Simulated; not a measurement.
MgO: band-structure calculation (part 2 of 2)

MgO (P6₃/mmc, 4 atoms in the cell); DFT, HSE06, plane waves, PAW, no spin polarisation; cutoff 420 eV, 6×6×4 k-mesh, fixed occupations. The structure was built on a prototype by a generator. The geometry comes from this level: r2SCAN.

### File bands.tsv
```
# k_distance	band_0	band_1	band_2	band_3	band_4	band_5	band_6	band_7	band_8	band_9	band_10	band_11	band_12	band_13	band_14	band_15	band_16	band_17	band_18	band_19	band_20
# fermi_ev = 4.987940
# lock_threshold_ev = 1e-6
# [0, 0, 0] at k_distance = 0.000000
# [0.5, 0, 0] at k_distance = 1.041211
# [0.3333333333, 0.3333333333, 0] at k_distance = 1.642354
# [0, 0, 0.5] at k_distance = 3.059720
# [0.5, 0, 0.5] at k_distance = 4.100931
# [0.3333333333, 0.3333333333, 0.5] at k_distance = 4.702074
# levels_relative_to = fermi_ev
# free_energy_ev = -4988.500297
# largest_residual_norms_ev = 6.128e-5 5.372e-5 1.713e-4 1.608e-4 2.611e-4 1.545e-4 2.217e-4 2.117e-4 4.624e-4 4.652e-4 7.933e-4 6.474e-4 8.999e-4 9.015e-4 9.035e-4 9.049e-4 1.261e-3 1.240e-3 1.082e-3 1.059e-3 1.556e-3
0.000000	-76.587542	-76.574980	-41.523279	-41.503077	-41.503077	-41.475944	-41.475944	-41.447707	-18.465007	-17.002052	-3.890491	-1.858048	-1.858048	-0.850956	-0.850956	0.000000	5.046334	11.337998	14.278843	14.497384	14.497384
1.041211	-76.582579	-76.578406	-41.517417	-41.512279	-41.498236	-41.496508	-41.475599	-41.471448	-17.712989	-17.246762	-3.740007	-2.541167	-2.498954	-2.076437	-1.382444	-0.560762	8.704012	11.031224	11.595544	14.215709	14.863769
1.642354	-76.580396	-76.580396	-41.520319	-41.505385	-41.505385	-41.483790	-41.483790	-41.478142	-17.447382	-17.447382	-3.824580	-2.306147	-2.306147	-1.945208	-1.945208	-0.953555	9.022842	10.695234	12.922600	12.922600	15.501466
3.059720	-76.581321	-76.581321	-41.489380	-41.489380	-41.489380	-41.489380	-41.487570	-41.487570	-17.722013	-17.722013	-2.540859	-2.540859	-1.377039	-1.377039	-1.377039	-1.377039	8.177672	8.177672	14.832296	14.832296	14.832296
4.100931	-76.580545	-76.580545	-41.533622	-41.533622	-41.493813	-41.493813	-41.459773	-41.459773	-17.402718	-17.402718	-4.112587	-4.112587	-1.637367	-1.637367	-0.864155	-0.864155	9.038876	9.038876	14.131037	14.131037	16.192245
4.702074	-76.580446	-76.580446	-41.533949	-41.533949	-41.499096	-41.499096	-41.456783	-41.456783	-17.363407	-17.363407	-3.828593	-3.828593	-2.606114	-2.606114	-0.414389	-0.414389	9.904206	9.904206	12.819633	12.819633	15.392643
```

### File rho_z.tsv
```
# z_ang	rho[e/angstrom^3]
# format = dft-planar-average/11
# lattice	3.484019780	0.000000000	0.000000000
# lattice	-1.742009890	3.017249637	0.000000000
# lattice	0.000000000	0.000000000	4.185320456
# sites	4
# site	12	0.000000000	2.011499758	1.046330114
# site	12	1.742009890	1.005749879	3.138990342
# site	8	1.742009890	1.005749879	1.046330114
# site	8	0.000000000	2.011499758	3.138990342
0.000000	1.286848e-1
0.139511	1.409995e-1
0.279021	1.829286e-1
0.418532	2.806700e-1
0.558043	5.089247e-1
0.697553	9.358575e-1
0.837064	1.475470e0
0.976575	1.865756e0
1.116085	1.865756e0
1.255596	1.475470e0
1.395107	9.358575e-1
1.534618	5.089247e-1
1.674128	2.806700e-1
1.813639	1.829286e-1
1.953150	1.409995e-1
2.092660	1.286848e-1
2.232171	1.409995e-1
2.371682	1.829286e-1
2.511192	2.806700e-1
2.650703	5.089247e-1
2.790214	9.358575e-1
2.929724	1.475470e0
3.069235	1.865756e0
3.208746	1.865756e0
3.348256	1.475470e0
3.487767	9.358575e-1
3.627278	5.089247e-1
3.766788	2.806700e-1
3.906299	1.829286e-1
4.045810	1.409995e-1
```

### File v_z.tsv
```
# z_ang	v_es[eV]	v_tot[eV]
# format = dft-planar-average/11
# xc	hse06
# density_cutoff_ev	1680
# datasets	Mg=:simpson_from_first_knot:soft:fock:shift=0	O=:simpson_from_first_knot:soft:fock:shift=0
# lattice	3.484019780	0.000000000	0.000000000
# lattice	-1.742009890	3.017249637	0.000000000
# lattice	0.000000000	0.000000000	4.185320456
# sites	4
# site	12	0.000000000	2.011499758	1.046330114
# site	12	1.742009890	1.005749879	3.138990342
# site	8	1.742009890	1.005749879	1.046330114
# site	8	0.000000000	2.011499758	3.138990342
0.000000	8.568683e0	2.174285e0
0.139511	8.344162e0	1.734211e0
0.279021	7.678478e0	7.931619e-1
0.418532	5.867032e0	-1.506093e0
0.558043	2.750570e0	-5.463710e0
0.697553	-7.107142e-1	-9.625878e0
0.837064	-3.727138e0	-1.317130e1
0.976575	-5.498980e0	-1.519978e1
1.116085	-5.498980e0	-1.519978e1
1.255596	-3.727138e0	-1.317130e1
1.395107	-7.107142e-1	-9.625878e0
1.534618	2.750570e0	-5.463710e0
1.674128	5.867032e0	-1.506093e0
1.813639	7.678478e0	7.931619e-1
1.953150	8.344162e0	1.734211e0
2.092660	8.568683e0	2.174285e0
2.232171	8.344162e0	1.734211e0
2.371682	7.678478e0	7.931619e-1
2.511192	5.867032e0	-1.506093e0
2.650703	2.750570e0	-5.463710e0
2.790214	-7.107142e-1	-9.625878e0
2.929724	-3.727138e0	-1.317130e1
3.069235	-5.498980e0	-1.519978e1
3.208746	-5.498980e0	-1.519978e1
3.348256	-3.727138e0	-1.317130e1
3.487767	-7.107142e-1	-9.625878e0
3.627278	2.750570e0	-5.463710e0
3.766788	5.867032e0	-1.506093e0
3.906299	7.678478e0	7.931619e-1
4.045810	8.344162e0	1.734211e0
```

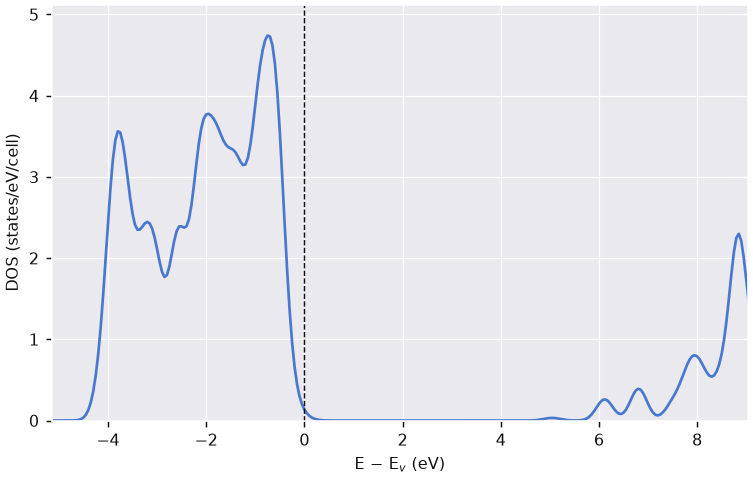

Fig. 1: Density of states (the curve is built from the levels of the k mesh with Gaussians 0.4 eV wide, which also blur the band edges), with energies from the valence-band top. There is a gap of 5.05 eV on the k-point mesh. Small ripples come from the finite k-point mesh.

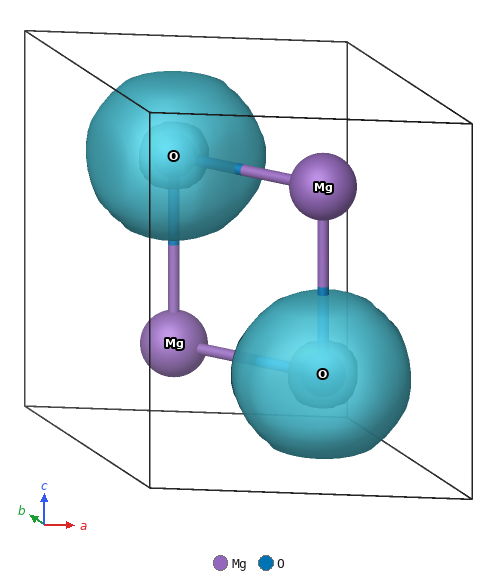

Fig. 2: Isosurface of the electron localisation function at 0.7 (cyan), seen slightly off an axis. Only the valence region is drawn (cores and ρ < 0.01 e/Å³ removed). Sticks mark near contacts. The outline is the cell set on symmetry axes. Profiles from the grid: Mg–O (2.01 Å): the ELF is about 0.35 at the midpoint. Mg–O (2.09 Å): the ELF is about 0.35 at the midpoint. Core electrons are frozen (PAW), so the fields are smoothed inside the atomic spheres.

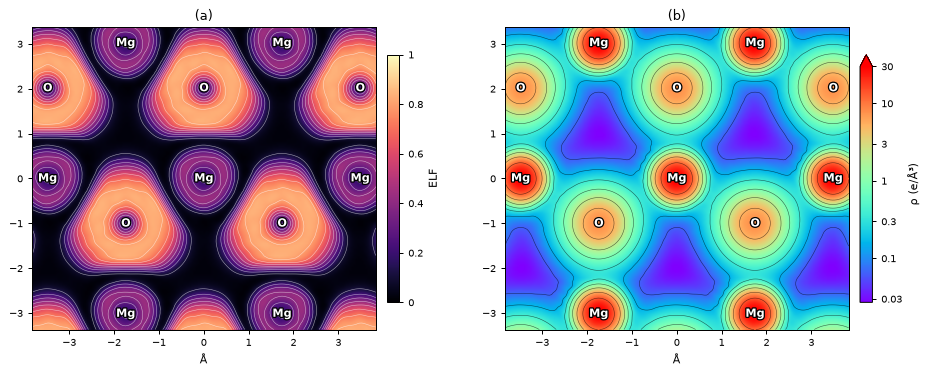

Fig. 3: (a) ELF; (b) valence electron density on the (001) plane of the conventional cell. The section cuts through Mg and O sites. Mg–O (2.01 Å): the density is about 0.41 e/Å³ at the midpoint; the ELF is about 0.35 at the midpoint. Away from the nuclei the density in this plane falls to 0.03 e/Å³ at its lowest.

This output came from the following input.

### Input file
```yaml
crystal:
  lattice:
    - [3.48401978, 0.0, 0.0]
    - [-1.74200989, 3.0172496368, 0.0]
    - [0.0, 0.0, 4.1853204555]
  atoms:
    - { symbol: Mg, position: [0.3333333333, 0.6666666667, 0.25] }
    - { symbol: Mg, position: [0.6666666667, 0.3333333333, 0.75] }
    - { symbol: O, position: [0.6666666667, 0.3333333333, 0.25] }
    - { symbol: O, position: [0.3333333333, 0.6666666667, 0.75] }
kpoints:
  mp_grid: { grid: [6, 6, 4] }
  band_path:
    path:
      - [0.0, 0.0, 0.0]
      - [0.5, 0.0, 0.0]
      - [0.3333333333, 0.3333333333, 0.0]
      - [0.0, 0.0, 0.5]
      - [0.5, 0.0, 0.5]
      - [0.3333333333, 0.3333333333, 0.5]
    npoints: 1
hamiltonian:
  xc: hse06
scf:
  occupations: { method: fixed }
  n_extra_bands: 5
output:
  forces: true
  stress: true
  eigenvalues: true
  write_density: true
  write_potential: true
  elf: true
  volumetric_format: npy
```

Launch command:
```bash
dft run input.yaml --threads 2 --pin off --max-ram 2211MiB --backend cpu --events-out ev --progress --plain --runs-dir out
```

### Summary

```csv
quantity,value
outcome,converged
space group (tolerance 0.01 Å),P6₃/mmc (194)
electrons treated,32
free energy,−4988.5003 eV
Fermi energy,4.988 eV
gap on the k-point mesh,5.05 eV
pressure,−0.05 GPa
largest force (length of the vector),under 0.001 eV/Å
hardware,"2 threads of an x86-64 CPU, shared host"
wall time,2.6 min (CPU time 2.3 min)
peak memory,0.87 GiB
```

### Notes

The program warns: the exchange loop's threshold is looser than advised for the stress; the SCF threshold is looser than advised for the printed stress.
